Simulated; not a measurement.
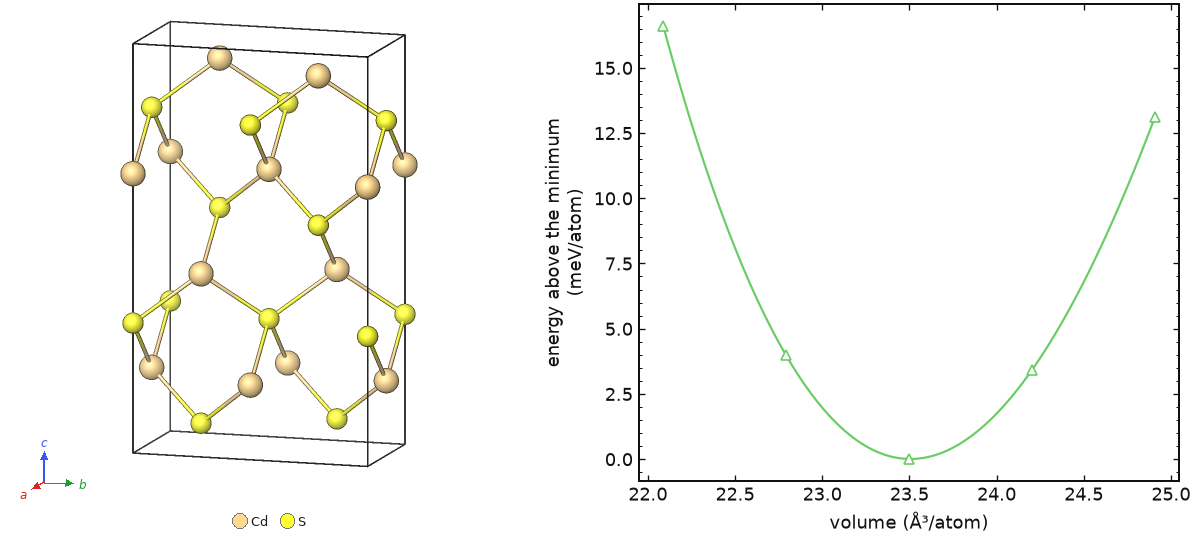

The picture above shows the energy above the minimum against volume for CdS, space group Fdd2 (No. 43) (cell built by us, not taken from a database). The conventional cell is drawn beside the plot.

Structure:
```yaml
crystal:
  lattice:
    - [0.00000, 3.78004, 6.40969]
    - [1.93962, 0.00000, 6.40969]
    - [1.93962, 3.78004, 0.00000]
  atoms:
    - { symbol: Cd, position: [0.56760, 0.56760, 0.93240] }
    - { symbol: Cd, position: [0.31760, 0.31760, 0.68240] }
    - { symbol: S, position: [0.68240, 0.68240, 0.31760] }
    - { symbol: S, position: [0.93240, 0.93240, 0.56760] }
```

Method: third-order Birch-Murnaghan fit to density functional energies at scaled volumes of the given relaxed cell, shape and atoms relaxed at each volume (as far as symmetry leaves them free); energies count from the fitted minimum; plane waves with PAW datasets, Γ-centred k mesh. Level: PBE, no spin polarisation.

- wave cutoff: 420 eV
- k mesh: 8×8×8
- occupations: Gaussian
- smearing width: 0.02 eV

From this curve and the settings, what does the calculation give for the pressure and gap on the k mesh at the same points?

The pressure falls from 3.96 GPa at volume 22.088 Å³/atom to −2.84 GPa at 24.907 Å³/atom, and changes sign near 23.51 Å³/atom. The gap on the k mesh stays open and runs from 0.882 eV at volume 22.088 Å³/atom to 0.615 eV at 24.907 Å³/atom.

```
volume (Å³/atom)  pressure (GPa)  gap on the k mesh (eV)
          22.088            3.96                   0.882
          22.792            1.84                   0.817
          23.497            0.02                   0.748
          24.202           -1.55                   0.677
          24.907           -2.84                   0.615
```

Wall time of the runs with 4 atoms in the input, where recorded: PBE cell relaxation, 80 s; PBE fixed-volume relaxation (4 runs), 88 s to 2 min each. They ran on one thread of Arm Neoverse V1. Launch command: `dft run input.yaml --threads 1 --pin off --max-ram 2560MiB --backend cpu --events-out ev --progress --plain --runs-dir out`. The times give a sense of scale, and aren't a controlled comparison. The hosts were shared, and the program was a development build.
